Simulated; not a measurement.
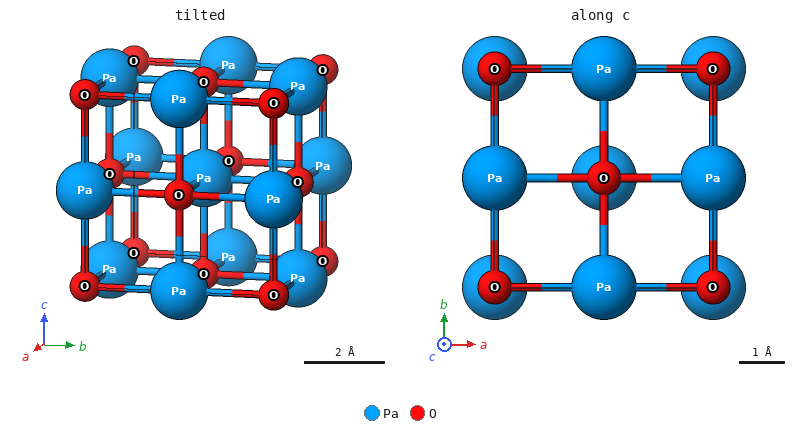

We look at a ball-and-stick model of the crystal slightly off an axis and along the c axis. Atoms at the boundary of the conventional unit cell (the box) are drawn once for each face, edge or corner they touch.

PaO, rock salt (NaCl type), space group Fm-3m (No. 225), a = 4.934 Å, b = 4.934 Å, c = 4.934 Å, α = 90.00°, β = 90.00°, γ = 90.00°. The cell started as a structure type known for this compound. Earlier steps of the study may have refined or changed the cell and positions. An electronic-structure calculation with the program was run on it.

This one geometry was computed with an electronic-structure code (DFT, plane waves, PAW) at five levels of theory: PBE, PBEsol, PBE with spin-orbit coupling, r2SCAN and LDA.

**Which level gives the highest pressure at this volume, and what does that say about its equilibrium volume?**

Highest: PBE (0.0 GPa) and PBE with spin-orbit coupling (0.0 GPa), which points to the largest equilibrium volume. Lowest, with the smallest volume: LDA (-11.3 GPa). Levels within 0.5 GPa of each other can't be told apart.

**How does the band gap change with the level of theory?**

All levels give a metal.

**Collect the results in a table.**

| level | cutoff (eV) | k-mesh of the run's cell | gap (eV) | pressure (GPa) | absolute moment (μB/atom) |
| --- | --- | --- | --- | --- | --- |
| PBE | 420 | 12×12×12 | metal | 0.0 | 0.25 |
| PBEsol | 420 | 12×12×12 | metal | -7.5 | 0.23 |
| PBE with spin-orbit coupling | 420 | 12×12×12 | metal | 0.0 | 0.21 |
| r2SCAN | 500 | 12×12×12 | metal | -1.8 | 0.27 |
| LDA | 420 | 12×12×12 | metal | -11.3 | 0.16 |

Gaps are taken on the k-mesh or band path of each run.

Timing: 5 timed runs behind this (inputs of 2 atoms) took 4.6 to 55 s of wall time each (median 9.5 s), on 2 threads (processor not recorded). For example: PBEsol single point, 4.6 s; LDA single point, 5 s; r2SCAN single point, 9.5 s; PBE single point with spin-orbit coupling, 55 s. Each time covers all that its run computed. The program was a development build.
